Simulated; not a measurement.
System: Mo2C, space group R-3m (No. 166), 3 atoms in the cell.

```
Mo C
1.0
     1.49539    0.86336    4.83099
    -1.49539    0.86336    4.83099
     0.00000   -1.72672    4.83099
Mo C
2 1
Direct
  0.75138 0.75138 0.75138
  0.24862 0.24862 0.24862
  0.00000 0.00000 0.00000
```

Computed with an electronic-structure code: DFT PBE, scalar-relativistic, plane waves, PAW, no spin polarisation, 18×18×18 k mesh, 420 eV cutoff.

What does the calculation give for the electronic structure? The path is Γ–T–H2|H0–L–Γ–S0|S2–F–Γ.

A metal: bands cross the Fermi level along this path. At Γ the nearest levels lie 1.30 eV below and 0.46 eV above the Fermi level. The density of states at the Fermi level is about 1.7 per eV and cell (mean within 0.25 eV), or 0.56 per atom. By projected weight, the states within 0.3 eV of the Fermi level are Mo almost alone.

The structure is an invented one, so it need not be a known or stable phase.

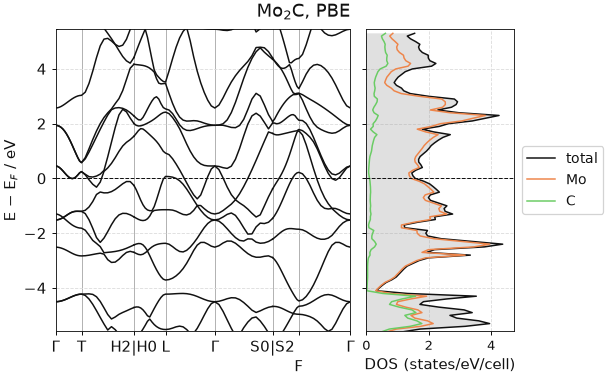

Band structure and density of states. Energies are counted from the Fermi level. The partial curves are projected on Löwdin-orthogonalised atomic shells.

Timing: the PBE single point behind this (3 atoms in its input) took 41 s on one thread of AMD EPYC 9R45 (Zen 5), with a peak memory of 0.84 GiB. Launch command: `dft run input.yaml --threads 1 --pin off --max-ram 3072MiB --backend cpu --events-out ev --progress --plain --runs-dir out`. The host was shared, and the program was a development build.
